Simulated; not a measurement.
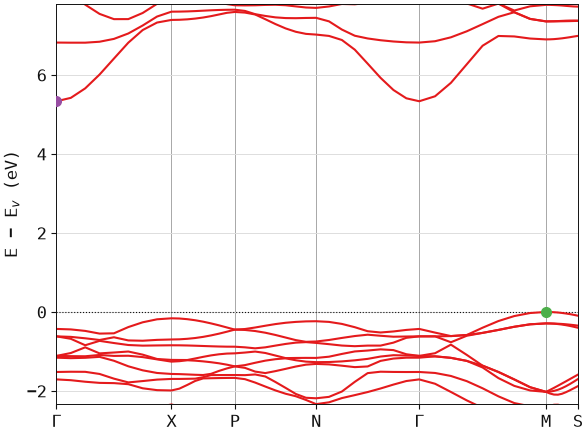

Band structure of Li₂CaSiO₄, space group I-42m (No. 121), 8 atoms in the cell. DFT with r2SCAN, PAW plane waves, no spin polarisation, 6×6×7 k mesh, 500 eV cutoff. Energies are counted from the top of the valence band. The path runs straight from each named point to the next.

An insulator. The gap along this path is 5.33 eV and indirect, from the valence-band top at M to the conduction-band bottom at Γ; the smallest direct gap is 5.77 eV, at Γ. The top valence level at M is a single band, not degenerate (spin aside). The top valence band spans 0.6 eV and the lowest conduction band 2.3 eV. The direct gaps are 6.90 eV at M, 7.08 eV at S and 8.04 eV at P.

The structure was built from a prototype or by substitution, so it need not be a known phase. The atoms aren't at rest in this cell (largest force 2.9 eV/Å), so the relaxed material can differ. The cell is at −15 GPa in this functional.

The run behind this (8 atoms in its input) took 95 s of wall time on one thread (processor not recorded). The program was a development build.
